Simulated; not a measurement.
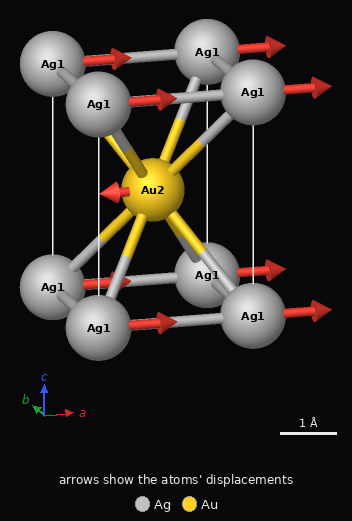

Normal modes of solid AgAu (a generated structure), space group P4/mmm (No. 123), at the zone centre. The optical levels lie at 91 (×2), 147 cm⁻¹. One mode is drawn. Displacements are drawn as red arrows; their common scale and sign are arbitrary. A ball-and-stick model of the cell of the calculation, seen slightly off an axis.

The calculation used an electronic-structure code, DFT PBE, scalar-relativistic, plane waves, PAW. Set-up: plane-wave cutoff 420 eV; k-point mesh 18 × 18 × 14; occupations fermi dirac; smearing width 0.15 eV; no spin polarisation.

The frequencies depend somewhat on the k-mesh and the smearing.

To which level does it belong?

Answer. The level at 91 cm⁻¹. This is the E_u mode (doubly degenerate; one member of the set is drawn), the lowest optical level, infrared-active by symmetry. The Ag sublattice moves against the Au sublattice, along a; the kinetic energy is shared as Ag 65 %, Au 35 %. The crystal is a metal, so free carriers screen the infrared response.

Time and hardware: the PBE phonon run behind this took 3.3 min of wall time on one thread of Intel Xeon 6975P-C (Granite Rapids), with a peak memory of 1.4 GiB. The host was shared with other jobs. The program was a development build.
